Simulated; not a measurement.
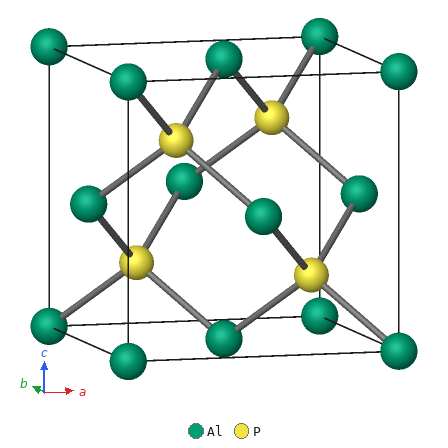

System: AlP, space group F-43m (No. 216) (cell built by us, not taken from a database). The picture shows the conventional cell.

The given structure:
```
CELL_PARAMETERS angstrom
0.00000 2.68230 2.68230
2.68230 0.00000 2.68230
2.68230 2.68230 0.00000
ATOMIC_POSITIONS crystal
Al 0.00000 0.00000 0.00000
P 0.25000 0.25000 0.25000
```

Computed with an electronic-structure code: optical phonons of an insulator on the approach to the zone centre along x, y and z with the field of polar modes, imaginary frequencies are negative; plane waves with PAW datasets. Level: r2SCAN with D3(BJ), no spin polarisation.

- wave cutoff: 500 eV
- k mesh: 10×10×10
- occupations: fixed
- pressure: 5.2 GPa

Describe the result: the polar optical modes, transverse and longitudinal, approaching the zone centre along x.

The transverse (TO, twofold) lines lie at 474.2 and the longitudinal (LO) ones at 533.0 cm⁻¹, the same along x, y and z by the cubic symmetry.

```json
{"at": "x", "frequency (cm⁻¹)": "474.2", "degeneracy": "2", "dipole strength ((D/Å)²/amu)": "15.6"}
{"at": "x", "frequency (cm⁻¹)": "533.0", "degeneracy": "1", "dipole strength ((D/Å)²/amu)": "7.81"}
```

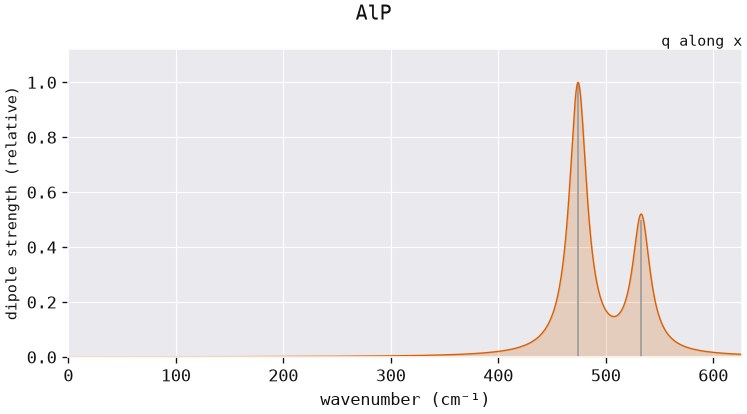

Lines are broadened by Lorentzians of 20 cm⁻¹ full width; the spectrum is scaled to its strongest line.

Caveats: dispersion damping borrowed.

The r2SCAN+D3(BJ) phonon run behind this took 3.8 min of wall time on one thread of Arm Neoverse N1, with a peak memory of 1.2 GiB. Launch command: `dft run input.yaml --threads 1 --pin off --max-ram 2560MiB --backend cpu --events-out ev --progress --plain --runs-dir out`. The host was shared with other jobs. The program was a development build.
